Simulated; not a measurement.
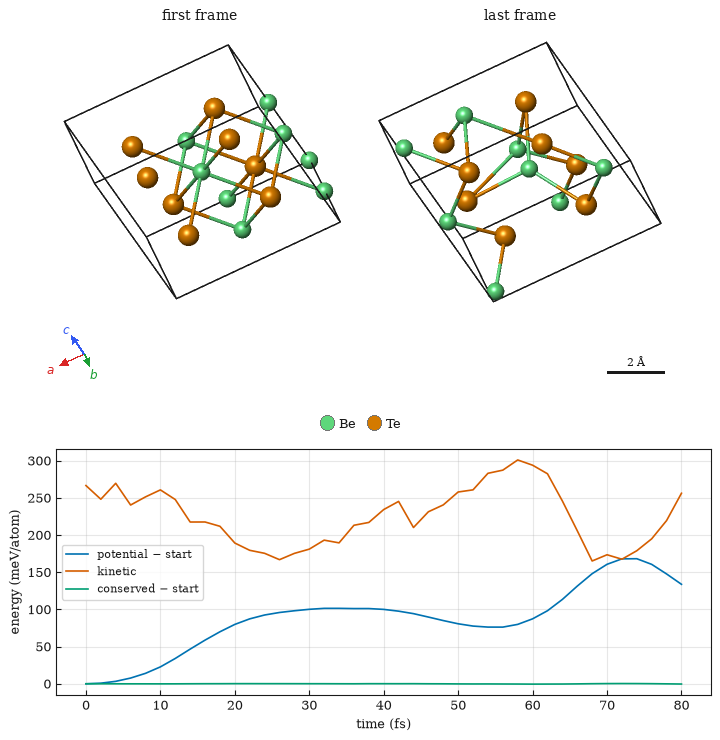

First-principles dynamics of a 16-atom cell of BeTe (built on the rocksalt type), 80 fs long. The picture is a ball-and-stick view of the reduced simulation cell, seen from a free direction. Bonds to atoms that aren't drawn are left out. Lengths and directions refer to the drawn axes.

These are results of DFT, PBEsol, plane waves, PAW, not measurements. Run with plane-wave cutoff 420 eV; k-point mesh 2 × 2 × 2; Fermi-Dirac smearing 0.19 eV; Langevin thermostat and barostat (NPT); set temperature 2200 K; time step 2 fs.

> Check the integration.

The conserved quantity stays between −0.47 and 0.32 meV per atom of its start. A straight-line fit has a slope that amounts to −0.14 meV per atom over 80 fs (under 0.1 % of the mean kinetic energy), its mean offset in the second half is under 0.1 %, and the ripple about the line is 0.5 % of the kinetic energy's fluctuation. With a drift under 2 % and a ripple under 7 %, the integration is accurate. Over the second half the temperature averages 1818 K (spread ±323 K). The potential energy still changes at the end, so equilibrium isn't shown. The potential energy in the second half lies on average 113 meV per atom above the first frame. The mean pressure there is 4.8 GPa. The volume ends +6.7 % from the start.

Cost: 2 min on 4 threads of Arm Neoverse V2 (shared host), peak memory 1.2 GiB.
